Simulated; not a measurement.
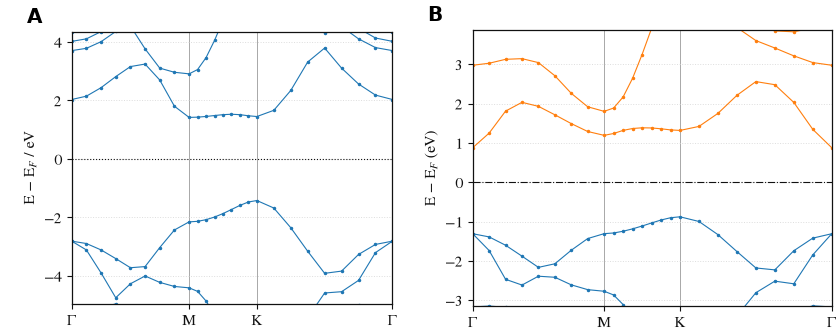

Two computed band structures (energies from the Fermi level, put mid-gap where there is a gap).

### Match each plot to its system.
1. GaP (slab), 2 atoms in the cell, honeycomb type, in a field of 0.1 V/Å along the normal; PBE+D3(BJ), the program
2. SiC (slab), 2 atoms in the cell, honeycomb type; r2SCAN, the program

A is 2 (SiC: gap 2.8 eV, path Γ–M–K–Γ); B is 1 (GaP: gap 1.8 eV, path Γ–M–K–Γ).

Wall times with 2 atoms in the input: PBE+D3(BJ) single point, 14 s; r2SCAN single point, 17 s. They ran on one thread (processor not recorded). This isn't a like-for-like benchmark. The program was a development build.
